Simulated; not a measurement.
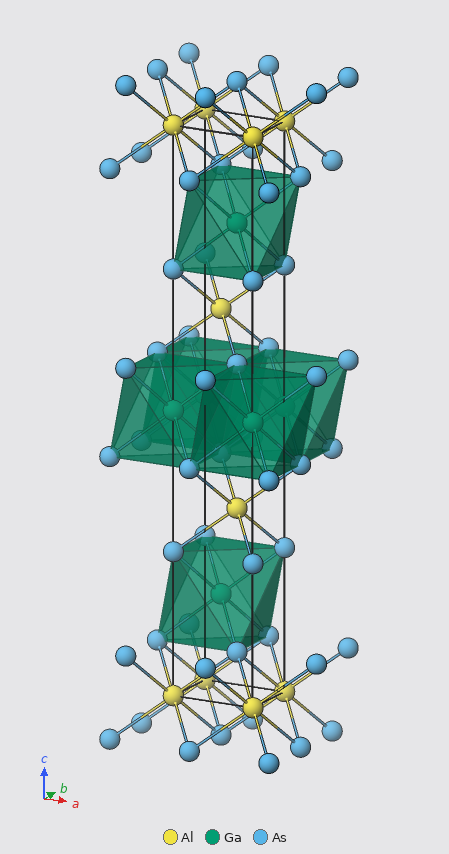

The crystal in a polyhedral representation, seen slightly off an axis. The lines enclose the conventional unit cell; boundary atoms appear with their images. Some neighbours outside the box are added.

AlGaAs$_{2}$, space group R-3m (No. 166), a = 3.72 Å, b = 3.72 Å, c = 18.71 Å, α = 90.00°, β = 90.00°, γ = 120.00°.

Computed with an electronic-structure code, DFT, PBE with spin-orbit coupling, plane waves, PAW. Settings: a plane-wave cutoff of 420 eV, k-points about 0.25 Å⁻¹ apart, Fermi-Dirac smearing of 0.02 eV, no moments seeded, so the run stays non-magnetic, spinor wavefunctions.

Question: What is the electronic character?

Answer: No gap: in this calculation bands cross the Fermi level.

Question: What pressure does the calculation give for this cell?

Answer: The computed pressure is 2.4 GPa (compressed: it would expand).

The model was built from a structure type filled with these elements by a generator (whether the compound takes this form wasn't checked). Earlier steps of the study may have refined or changed the cell and positions. A calculation with the program used it as input.

Cost: the run behind this (4 atoms in its input) took 28 s of wall time on 2 threads of Arm Neoverse V2. Command: `dft run input.yaml --threads 2 --pin off --max-ram 2211MiB --backend cpu --events-out ev --progress --plain --runs-dir out`. The host was shared, and the program was a development build.
